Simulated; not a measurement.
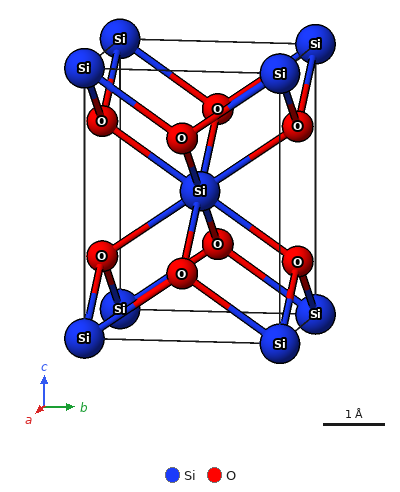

Figure 1. The input geometry (ball-and-stick view of the cell 2 times as large as that of the calculation, set on its symmetry axes, seen slightly off an axis). Near neighbours in the crystal (not all of them lie inside the picture): Si has 8 O at 2.00 Å; O has 4 Si at 2.00 Å.

**Band-structure calculation, with input and output: SiO2**

The run: band-structure calculation of SiO2 (3 atoms in the cell). Method and program: DFT, PBE, plane waves, PAW, no spin polarisation.

The structure was built on a prototype by a generator. The geometry comes from this level: r2SCAN (a point of a series of strains). It belongs to a series of runs on one base structure; here: biaxial_xy strain +2.8%.

Input file:
```yaml
crystal:
  lattice:
    - [0.0, 2.3277923538, 2.2641691993]
    - [2.3277923538, 0.0, 2.2641691993]
    - [2.3277923538, 2.3277923538, 0.0]
  atoms:
    - { symbol: Si, position: [0.0, 0.0, 0.0] }
    - { symbol: O, position: [0.25, 0.25, 0.25] }
    - { symbol: O, position: [0.75, 0.75, 0.75] }
kpoints:
  mp_grid: { grid: [10, 10, 10] }
  band_path:
    path:
      - [0.0, 0.0, 0.0]
      - [0.5, 0.0, 0.5]
      - [0.625, 0.25, 0.625]
      - [0.375, 0.375, 0.75]
      - [0.5, 0.5, 0.5]
      - [0.5, 0.25, 0.75]
    npoints: 1
hamiltonian:
  xc: pbe
scf:
  occupations: { method: fermi_dirac, width: 0.02 }
  n_extra_bands: 4
output:
  forces: true
  stress: true
  eigenvalues: true
```

Machine: 4 threads of an x86-64 CPU, shared host.

Run as:
```bash
dft run input.yaml --threads 4 --pin off --max-ram 3686MiB --backend cpu --events-out ev --progress --plain --runs-dir out
```

Output:
```
scf.n_extra_bands = 4 over 8 filled bands (N_el = 16.0): the run solves 12 bands
Engine: dft, x86_64-unknown-linux-gnu
Pseudopotentials: kind: paw
Pseudopotential: Si, paw, valence charge 4, recommended cutoff 420 eV (normal), Si.paw
Pseudopotential: O, paw, valence charge 6, recommended cutoff 420 eV (normal), O.paw
Functional definition: PBE
  parameter kappa = 0.804
  parameter beta = 0.06672455060314922
  exchange = pbe_x(kappa = kappa, mu = beta*pi^2/3)
  correlation = pbe_c(beta = beta)
Crystal: 3 atoms, lattice volume = 24.537 Å³
Basis set: ecut = 420 eV, 515 PW (Γ), exchange–correlation on 48×48×48 points (8 copies of the dense FFT grid, shifted against one another)
Bands: 12, of which v1, the nominal top of the filled ones, is band 8 counted from 1 (7 counted from 0)
Symmetry: 16 space group operations
Space group: I4/mmm (ITA 139), of the structure as read, at distance tolerance 2.9e-5 Å
k-points: 102 of 1000
Non-local potential: Si, projectors of the file, l = 0: 2, l = 1: 2, l = 2: 2
Non-local potential: O, projectors of the file, l = 0: 2, l = 1: 2, l = 2: 1
PAW form: soft (Blöchl's): semilocal exchange-correlation on the pseudo side does not see the compensation charge
PAW one-centre angular grid: Si, 110 points (default); XC on 64 Gauss nodes
PAW one-centre angular grid: O, 110 points (default); XC on 64 Gauss nodes
Initial density: superposition of atomic densities (neutral atoms: chi_scale 0, normalization atom), corrected by the library's trained network
Initial wavefunctions: pseudopotential atomic-orbital guess
Functional: x = pbe(κ = 0.804, μ = 0.2195149727645171), c = pbe(β = 0.06672455060314922)
SCF iter   1: F=—  HF=-1770.223378 eV  |F-HF|=—  |Δ(HF+E_count)|=         —  Δρ=6.86e-3  dr2=9.16e-3  ethr=1.77e-3  ⟨swp⟩=6.2  Hψ=8237  notcnv=0
preconditioner: auto → none  [insulator: Δε(μ)=1.306 eV  Ē_g=16.166 eV  σ=0.020 eV  W_gap=1.00  n_scr=8 (ndim 8)  ℏωp=30.0 eV  f_vac=0.006  D(μ)=0.00/eV (n_scr^D=0)  ε∞_Penn≈4.4]
SCF iter   2: F=—  HF=-1770.221291 eV  |F-HF|=—  |Δ(HF+E_count)|=   2.09e-3  Δρ=2.02e-3  dr2=6.66e-4  ethr=5.72e-5  ⟨swp⟩=2.1  Hψ=2514  notcnv=0
SCF iter   3: F=—  HF=-1770.221316 eV  |F-HF|=—  |Δ(HF+E_count)|=   2.42e-5  Δρ=4.11e-4  dr2=1.00e-5  ethr=4.16e-6  ⟨swp⟩=2.4  Hψ=2260  notcnv=0
SCF iter   4: F=—  HF=-1770.221388 eV  |F-HF|=—  |Δ(HF+E_count)|=   7.28e-5  Δρ=4.17e-5  dr2=1.37e-7  ethr=6.26e-8  ⟨swp⟩=2.1  Hψ=2015  notcnv=0
iter 5 did not close the SCF: its close was put off for the readings that it lacked (scf_convergence_deferred on its scf_iter line)
SCF iter   5: F=-1770.221389 eV  HF=-1770.221389 eV  |F-HF|=4.52e-9  |Δ(HF+E_count)|=   2.62e-7  Δρ=7.85e-6  dr2=8.15e-9  ethr=8.55e-10  ⟨swp⟩=2.0  Hψ=2039  notcnv=0
SCF iter   6: F=-1770.221389 eV  HF=-1770.221389 eV  |F-HF|=1.21e-11  |Δ(HF+E_count)|=  5.84e-10  Δρ=1.12e-6  dr2=1.72e-10  ethr=5.09e-11  ⟨swp⟩=1.8  Hψ=3937  notcnv=0
SCF 1 converged in 6 iterations: F = -1770.221389 eV  dr2 = 1.72e-10
  greatest PAW one-centre occupation: 0.872 electrons in one spin orbital (limit 2), on the O atom at site 2 (counted from 0), in its partial waves of l = 0
```

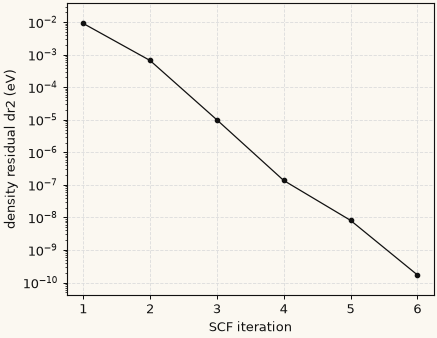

Figure 2. Convergence of the self-consistent field: density residual dr2 against the SCF iteration. The residual falls at every step.

```
NSCF: frozen V_eff on 6 k-points
SCF converged after 6 iterations
Free energy (F): -1770.221389 eV
Harris-Foulkes:  -1770.221389 eV  (|F-HF|=1.21e-11)
Internal energy: -1770.221389 eV  (E = F + TS)
E sigma→0 (E₀):  -1770.221389 eV
Fermi energy:    11.890394 eV
--- Per-component energies (eV) ---
  E_band       = 43.054319
  E_kinetic    = 400.775690
  E_local      = -601.548854  (includes V_loc(G=0)·N_el)
  E_nonlocal   = 116.427830
  E_hartree    = 219.720509
  E_xc         = -204.402355
  E_vxc        = -237.844921  (∫ρ·V_xc dr)
  E_paw        = -828.886241  (= ΣΔE_a)
  E_vpaw       = -74.201760  (= ΣTr[D̂ρ^β])
  E_aug_tail   = 0.004986  (compensation charges beyond the density's cutoff)
  E_ewald      = -872.312954
  E_smearing   = -0.000000  (= −TS)
  E_closure    = 0.000000  (closes the sum)
  Σ components = -1770.221389   (vs F -1770.221389, Δ=0.00e0)
--- Forces (eV/Å), atoms counted from 1 ---
  atom   1  Si     0.00000000     0.00000000     0.00000000
  atom   2  O      0.00000000    -0.00000000     0.00000000
  atom   3  O     -0.00000000     0.00000000     0.00000000
  max |Σ_I F_I| component: 6.94e-18 eV/Å
--- Stress (GPa, compression-positive) ---
      -14.066063       0.000000       0.000000
        0.000000     -14.066063      -0.000000
        0.000000       0.000000      12.874456
  P = ⅓ Tr σ = -5.0859 GPa (-50.859 kbar)
--- Band table (eV; the first three rows and the last of 102) ---
  k-point 0: bands = ["-11.2697", "-4.9795", "5.4943", "5.6541", "5.6541", "8.6776", "8.6776", "9.3130", "12.4983", "16.7442", "16.9516", "16.9516"]
  k-point 1: bands = ["-11.1344", "-5.1451", "5.4419", "5.5958", "5.6493", "8.1913", "8.5165", "9.0370", "13.2542", "16.8942", "17.1252", "17.2087"]
  k-point 2: bands = ["-10.7364", "-5.6260", "5.0974", "5.6284", "5.6559", "7.3077", "8.0921", "8.5205", "14.5830", "17.3955", "17.8057", "17.9487"]
  k-point 101: bands = ["-8.5259", "-6.8546", "0.2549", "3.2177", "3.2177", "10.0192", "10.0192", "11.2806", "12.7132", "18.4508", "21.9700", "23.2595"]
```

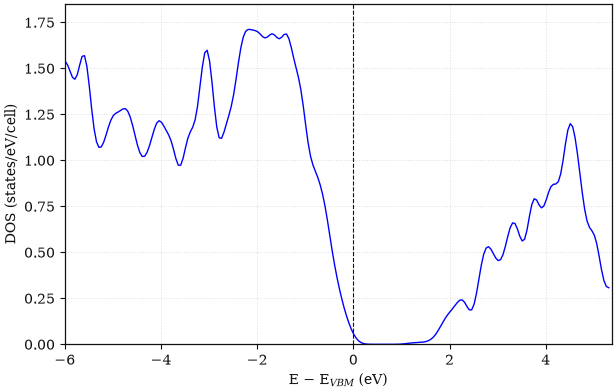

Figure 3. Density of states (the curve is built from the levels of the k mesh with Gaussians 0.3 eV wide, which also blur the band edges), with energies from the valence-band top. There is a gap of 1.22 eV on the k-point mesh. Small ripples come from the finite k-point mesh.

Summary:

```tsv
quantity	value
outcome	converged
space group (tolerance 0.01 Å)	I4/mmm (139)
electrons treated	16
free energy	−1770.2214 eV
Fermi energy	11.890 eV
gap on the k-point mesh	1.22 eV
pressure	−5.09 GPa
largest force (length of the vector)	under 0.001 eV/Å
wall time	0.69 s (CPU time 1.8 s)
peak memory	0.36 GiB
```
